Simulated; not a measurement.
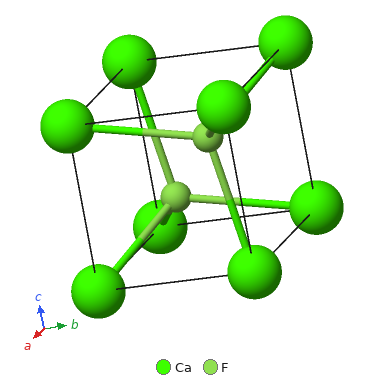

System: CaF₂, space group Fm-3m (No. 225) (cell built by us, not taken from a database). The picture shows the cell.

Input file:
```
crystal:
  lattice:
    - [0.0, 2.7195929739, 2.7195929739]
    - [2.7195929739, 0.0, 2.7195929739]
    - [2.7195929739, 2.7195929739, 0.0]
  atoms:
    - { symbol: Ca, position: [0.0, 0.0, 0.0] }
    - { symbol: F, position: [0.25, 0.25, 0.25] }
    - { symbol: F, position: [0.75, 0.75, 0.75] }
kpoints:
  mp_grid: { grid: [6, 6, 6] }
hamiltonian:
  xc: r2scan
scf:
  occupations: { method: fixed }
dielectric: {}
```

Command:
```bash
dft run input.yaml --threads 2 --pin off --max-ram 20275MiB --backend cpu --events-out ev --progress --plain --runs-dir out
```

How it was computed, with an electronic-structure code: Born effective charges by linear response at the zone centre, in units of the proton charge, Cartesian axes of the given cell; DFT, r2SCAN, plane waves, PAW. Level: r2SCAN, no spin polarisation.

```csv
setting,value
periodic directions,3
potentials,PAW
wave cutoff,500 eV
k mesh,6×6×6
```

What does the calculation give for the mean Born effective charge of each atom? The cases: Ca; F 1; F 2.

The largest in size is that of Ca, 2.35 e, and the charges add up to 0.00 e. The charges are isotropic.

```json
{"atom": "Ca", "mean Born effective charge (e)": "2.345"}
{"atom": "F 1", "mean Born effective charge (e)": "-1.173"}
{"atom": "F 2", "mean Born effective charge (e)": "-1.173"}
```

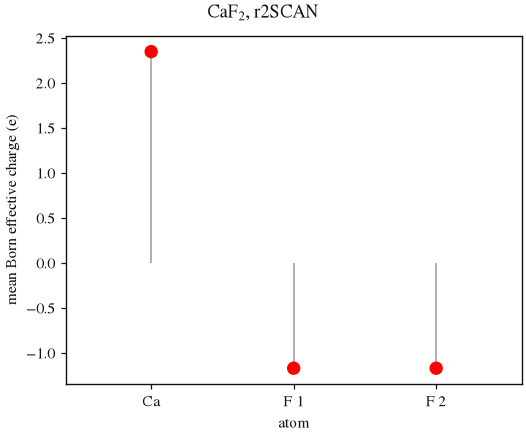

Cost: the run behind this (3 atoms in its input) took 5.2 s of wall time on 2 threads of AMD EPYC 7R13 (Zen 3), with a peak memory of 0.86 GiB. The host was shared, so the time is rough. The program was a development build.
